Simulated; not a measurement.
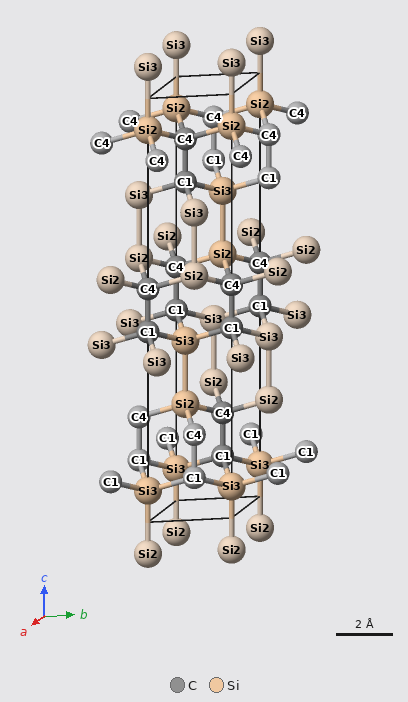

**Figure 1.** The structure (ball-and-stick view of the cell 3 times as large as that of the calculation, set on its symmetry axes, seen slightly off an axis; neighbours outside the cell are drawn fainter; atoms are numbered from 1 in the order of the input).

## What a change does: band-structure calculation on SiC

System: SiC (R-3m, 4 atoms in the cell).
Method of run A: DFT, r2SCAN, plane waves, PAW, no spin polarisation.

The structure was built on a prototype by a generator. The geometry comes from this level: r2SCAN. Text and figures count atoms from 1; the logs count them from 0 in places.

**Input, run A**
```yaml
crystal:
  lattice:
    - [1.5415877844, 0.8900361223, 5.3212273172]
    - [-1.5415877844, 0.8900361223, 5.3212273172]
    - [0.0, -1.7800722446, 5.3212273172]
  atoms:
    - { symbol: C, position: [0.449191069, 0.449191069, 0.449191069] }
    - { symbol: Si, position: [0.9254740593, 0.9254740593, 0.9254740593] }
    - { symbol: Si, position: [0.0745259407, 0.0745259407, 0.0745259407] }
    - { symbol: C, position: [0.550808931, 0.550808931, 0.550808931] }
kpoints:
  mp_grid: { grid: [10, 10, 10] }
  band_path:
    path:
      - [0.0, 0.0, 0.0]
      - [0.5, 0.5, 0.5]
      - [0.814682408, 0.185317592, 0.5]
      - [0.5, -0.185317592, 0.185317592]
      - [0.5, 0.0, 0.0]
      - [0.342658796, -0.342658796, 0.0]
      - [0.657341204, 0.0, 0.342658796]
      - [0.5, 0.0, 0.5]
      - [0.0, 0.5, 0.5]
    npoints: 1
hamiltonian:
  xc: r2scan
scf:
  occupations: { method: fixed }
  n_extra_bands: 5
output:
  forces: true
  stress: true
  eigenvalues: true
```

Launched with:
```bash
dft run input.yaml --threads 2 --pin off --max-ram 2764MiB --backend cpu --events-out ev --progress --plain --runs-dir out
```

Hardware: 2 threads of Arm Neoverse V1, 24 GiB of memory available, shared host.

**Output, shortened to warnings, some set-up lines, iterations and results (run A)**
```
Basis set: ecut = 500 eV, 1117 PW (Γ), FFT grids on a1−a3, a2−a3, a3, exchange–correlation on 96×96×180 points (64 copies of the dense FFT grid, shifted against one another)
Symmetry: 12 space group operations
k-points: 116 of 1000
Initial density: superposition of atomic densities (neutral atoms: chi_scale 0, normalization atom), corrected by the library's trained network
[...]
SCF iter   1: F=—  HF=-1781.064232 eV  |F-HF|=—  |Δ(HF+E_count)|=         —  Δρ=6.93e-3  dr2=3.45e-2  dr2_τ=3.43e-1  ethr=1.77e-3  ⟨swp⟩=4.4  Hψ=8398  notcnv=0  defer=332
SCF iter   2: F=—  HF=-1781.140348 eV  |F-HF|=—  |Δ(HF+E_count)|=   7.61e-2  Δρ=5.13e-3  dr2=1.11e-2  dr2_τ=5.60e-4  ethr=2.16e-4  ⟨swp⟩=2.4  Hψ=3654  notcnv=0  defer=346
SCF iter   3: F=—  HF=-1781.139098 eV  |F-HF|=—  |Δ(HF+E_count)|=   1.25e-3  Δρ=2.50e-3  dr2=2.23e-3  dr2_τ=9.38e-5  ethr=6.95e-5  ⟨swp⟩=2.0  Hψ=2164  notcnv=0  defer=348
SCF iter   4: F=—  HF=-1781.139086 eV  |F-HF|=—  |Δ(HF+E_count)|=   1.17e-5  Δρ=7.31e-4  dr2=1.54e-4  dr2_τ=5.32e-6  ethr=1.39e-5  ⟨swp⟩=3.0  Hψ=2362  notcnv=0  defer=348
SCF iter   5: F=—  HF=-1781.139104 eV  |F-HF|=—  |Δ(HF+E_count)|=   1.79e-5  Δρ=1.51e-4  dr2=6.95e-6  dr2_τ=2.63e-7  ethr=9.65e-7  ⟨swp⟩=2.4  Hψ=2276  notcnv=0  defer=273
SCF iter   6: F=—  HF=-1781.139107 eV  |F-HF|=—  |Δ(HF+E_count)|=   3.41e-6  Δρ=3.77e-5  dr2=4.56e-7  dr2_τ=1.25e-8  ethr=4.34e-8  ⟨swp⟩=2.3  Hψ=2382  notcnv=0  defer=116
SCF iter   7: F=-1781.139107 eV  HF=-1781.139108 eV  |F-HF|=1.48e-8  |Δ(HF+E_count)|=   2.95e-7  Δρ=8.57e-6  dr2=3.73e-8  dr2_τ=1.58e-9  ethr=6.25e-10  ⟨swp⟩=10.0  Hψ=10039  …
SCF 1 converged in 7 iterations: F = -1781.139107 eV  dr2 = 3.73e-8
NSCF: frozen V_eff on 9 k-points
SCF converged after 7 iterations
Free energy (F): -1781.139107 eV
Harris-Foulkes:  -1781.139108 eV  (|F-HF|=1.48e-8)
Internal energy: -1781.139107 eV  (E = F + TS)
E sigma→0 (E₀):  -1781.139107 eV
Fermi energy:    9.704420 eV
--- Per-component energies (eV) ---
  E_band       = 42.088649
  E_kinetic    = 267.332215
  E_local      = -259.228133  (includes V_loc(G=0)·N_el)
  E_nonlocal   = 101.653901
  E_hartree    = 86.905329
  E_xc         = -200.810216
  E_vxc        = -234.615472  (∫ρ·V_xc dr)
  E_paw        = -1240.337416  (= ΣΔE_a)
  E_vpaw       = -17.902134  (= ΣTr[D̂ρ^β])
  E_aug_tail   = 0.000017  (compensation charges beyond the density's cutoff)
  E_vtau       = 11.040444  (kinetic-family band-sum trace: ∫τ·v_τ [+ j·A + Jᵃ·Aᵃ] dr)
  E_ewald      = -536.452391
  E_core_change = -0.202413  (= ΣΔE_core)
  E_smearing   = -0.000000  (= −TS)
  E_closure    = -0.000000  (closes the sum)
  Σ components = -1781.139107   (vs F -1781.139107, Δ=0.00e0)
--- Forces (eV/Å), atoms counted from 1 ---
  atom   1  C      0.00000000     0.00000000     0.00189517
  atom   2  Si     0.00000000    -0.00000000     0.00127425
  atom   3  Si    -0.00000000     0.00000000    -0.00127425
  atom   4  C     -0.00000000    -0.00000000    -0.00189517
  max |Σ_I F_I| component: 4.63e-18 eV/Å
--- Stress (GPa, compression-positive) ---
       -0.006734       0.000000       0.000000
        0.000000      -0.006734      -0.000000
        0.000000      -0.000000       0.030476
  P = ⅓ Tr σ = 0.0057 GPa (0.057 kbar)
```

For run B the input was changed thus:
```diff
-  xc: r2scan
+  xc: pbe
```

How does run B compare with run A?

The total energies belong to different methods, so their difference says nothing on which is more stable or more accurate. The gap on the mesh goes from 0.69 to 0.49 eV. The pressure goes from 0.01 to 2.57 GPa. The largest force goes from 0.002 to 0.249 eV/Å. The functional changes from r2SCAN to PBE. The SCF takes 6 iterations against 7. The default cutoff goes from 500 to 420 eV with the change. The plane waves at Γ go from 1117 to 845. On the same kind of shared host run B took about 0.45 times as long.

**Output, shortened to warnings, some set-up lines, iterations and results (run B)**
```
Basis set: ecut = 420 eV, 845 PW (Γ), FFT grids on a1−a3, a2−a3, a3, exchange–correlation on 48×48×80 points (8 copies of the dense FFT grid, shifted against one another)
Symmetry: 12 space group operations
k-points: 116 of 1000
Initial density: superposition of atomic densities (neutral atoms: chi_scale 0, normalization atom), corrected by the library's trained network
[...]
SCF iter   1: F=—  HF=-1772.984611 eV  |F-HF|=—  |Δ(HF+E_count)|=         —  Δρ=3.89e-3  dr2=1.67e-2  ethr=1.77e-3  ⟨swp⟩=4.4  Hψ=8371  notcnv=0  defer=346
SCF iter   2: F=—  HF=-1772.982619 eV  |F-HF|=—  |Δ(HF+E_count)|=   1.99e-3  Δρ=2.95e-3  dr2=7.16e-3  ethr=1.05e-4  ⟨swp⟩=2.3  Hψ=2950  notcnv=0  defer=348
SCF iter   3: F=—  HF=-1772.981327 eV  |F-HF|=—  |Δ(HF+E_count)|=   1.29e-3  Δρ=1.11e-3  dr2=7.89e-4  ethr=4.48e-5  ⟨swp⟩=2.1  Hψ=2180  notcnv=0  defer=348
SCF iter   4: F=—  HF=-1772.981403 eV  |F-HF|=—  |Δ(HF+E_count)|=   7.58e-5  Δρ=3.66e-4  dr2=6.02e-5  ethr=4.93e-6  ⟨swp⟩=2.6  Hψ=2294  notcnv=0  defer=348
SCF iter   5: F=—  HF=-1772.981421 eV  |F-HF|=—  |Δ(HF+E_count)|=   1.81e-5  Δρ=8.52e-5  dr2=2.12e-6  ethr=3.76e-7  ⟨swp⟩=2.4  Hψ=2232  notcnv=0  defer=130
SCF iter   6: F=-1772.981423 eV  HF=-1772.981423 eV  |F-HF|=7.05e-8  |Δ(HF+E_count)|=   2.39e-6  Δρ=1.64e-5  dr2=6.90e-8  ethr=6.25e-10  ⟨swp⟩=8.0  Hψ=10001  notcnv=0
SCF 1 converged in 6 iterations: F = -1772.981423 eV  dr2 = 6.90e-8
NSCF: frozen V_eff on 9 k-points
SCF converged after 6 iterations
Free energy (F): -1772.981423 eV
Harris-Foulkes:  -1772.981423 eV  (|F-HF|=7.05e-8)
Internal energy: -1772.981423 eV  (E = F + TS)
E sigma→0 (E₀):  -1772.981423 eV
Fermi energy:    9.761842 eV
--- Per-component energies (eV) ---
  E_band       = 48.399759
  E_kinetic    = 267.007917
  E_local      = -260.968738  (includes V_loc(G=0)·N_el)
  E_nonlocal   = 104.494904
  E_hartree    = 86.240637
  E_xc         = -209.378020
  E_vxc        = -216.552183  (∫ρ·V_xc dr)
  E_paw        = -1223.925759  (= ΣΔE_a)
  E_vpaw       = -18.063565  (= ΣTr[D̂ρ^β])
  E_aug_tail   = 0.000026  (compensation charges beyond the density's cutoff)
  E_ewald      = -536.452391
  E_smearing   = -0.000000  (= −TS)
  E_closure    = 0.000000  (closes the sum)
  Σ components = -1772.981423   (vs F -1772.981423, Δ=0.00e0)
--- Forces (eV/Å), atoms counted from 1 ---
  atom   1  C      0.00000000     0.00000000     0.24857304
  atom   2  Si     0.00000000    -0.00000000     0.12958204
  atom   3  Si    -0.00000000     0.00000000    -0.12958204
  atom   4  C     -0.00000000    -0.00000000    -0.24857304
  max |Σ_I F_I| component: 2.78e-17 eV/Å
--- Stress (GPa, compression-positive) ---
        2.951713       0.000000       0.000000
        0.000000       2.951713      -0.000000
        0.000000      -0.000000       1.801359
  P = ⅓ Tr σ = 2.5683 GPa (25.683 kbar)
```

**The two runs side by side**

```tsv
quantity	run A	run B
outcome	converged	converged
free energy per atom (eV)	−445.2848	−443.2454
gap on the mesh (eV)	0.69	0.49
pressure (GPa)	0.01	2.57
largest force (eV/Å)	0.002	0.249
SCF iterations	7	6
irreducible k-points	116	116
plane waves at Γ	1117	845
wall time (shared host)	5.6 s	2.5 s
```
